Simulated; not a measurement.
System: FeHO.

Input file:

```
crystal:
  lattice:
    - [2.8925833746, 0.0, 0.0]
    - [0.0, 2.8925833746, 0.0]
    - [0.0, 0.0, 7.2451373911]
  atoms:
    - { symbol: Fe, position: [0.0, 0.5, 0.1119832981], spin: 3.05 }
    - { symbol: Fe, position: [0.5, 0.0, 0.8880167019], spin: 3.05 }
    - { symbol: H, position: [0.0, 0.5, 0.4889208596] }
    - { symbol: H, position: [0.5, 0.0, 0.5110791404] }
    - { symbol: O, position: [0.0, 0.5, 0.3542526625] }
    - { symbol: O, position: [0.5, 0.0, 0.6457473375] }
basis:
  ecutwfc: 420
kpoints:
  mp_grid: { grid: [14, 14, 6] }
hamiltonian:
  xc: pbe
scf:
  occupations: { method: gaussian, width: 0.1 }
output:
  forces: true
  stress: true
  eigenvalues: true
  populations: true
  write_density: true
  write_potential: true
  elf: true
  volumetric_format: npy
magnetization:
  spin_polarized: true
relax:
  adjacent_minimum: "off"
  f_tol: 0.01
  max_steps: 80
  cell: { stress_tol: 0.05 }
```

Run with:

```sh
dft run input.yaml --threads 1 --pin off --max-ram 2560MiB --backend cpu --events-out ev --progress --plain --runs-dir out
```

Below, planes, directions and counts refer to the conventional cell (a = 2.89 Å, b = 2.89 Å, c = 7.26 Å, α = 90.00°, β = 90.00°, γ = 90.00°).

The fields are those of the run's last geometry, not of the input's.

Space group P4/nmm; a structure generated by program, which may or may not match a known phase; spin-polarised.

All numbers below come from DFT PBE, scalar-relativistic, plane waves, PAW.

> Predict the valence pseudo-density, electron localisation function and spin density between the atoms.

O–H (0.98 Å): the density is about 3.7 e/Å³ at the midpoint; the ELF climbs to about 1 towards the hydrogen, as it does in any bond to H (an ordinary covalent bond to hydrogen).
Fe–O (1.76 Å): the density is about 1 e/Å³ at the midpoint; the ELF peaks at about 0.80 in the valence shell of O, 0.5 Å from its nucleus, and is about 0.20 at the midpoint (no localised pair shows between them).
The largest spin moments sit on Fe: +2.8 μB (×2) in one cell of 6 atoms, with smaller moments on other sites: O (up to +0.12 μB): parallel main moments (a ferromagnetic arrangement) in this solution. The cell of the calculation (6 atoms) carries 7.0 μB of net spin moment.

> Does the calculation give a band gap?

It has no gap at the Fermi level in this calculation; for some compounds with open d or f shells that is a failure of the functional, or of the magnetic order tried, and not a property.

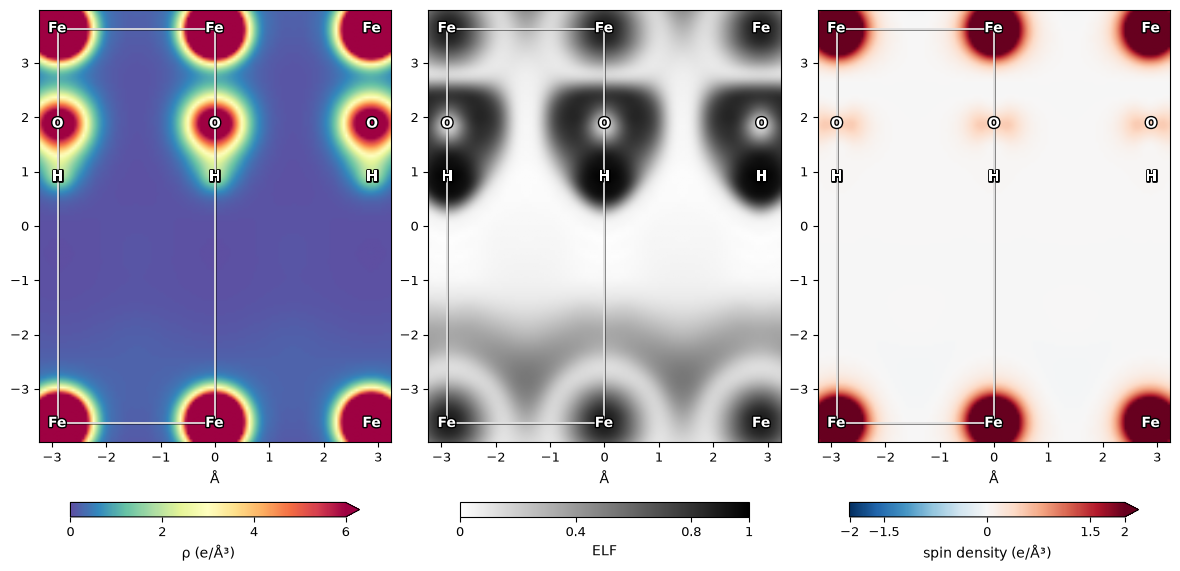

Computed valence pseudo-density, electron localisation function and spin density on the (010) plane of the conventional cell, in this order. 

The density is the valence pseudo-density of a PAW calculation; it isn't the true density close to the nuclei.

Cost: the PBE cell relaxation behind this (6 atoms in its input) took 72 s on one thread of AMD EPYC 9R45 (Zen 5), with a peak memory of 0.71 GiB. The host was shared with other jobs. The program was a development build.
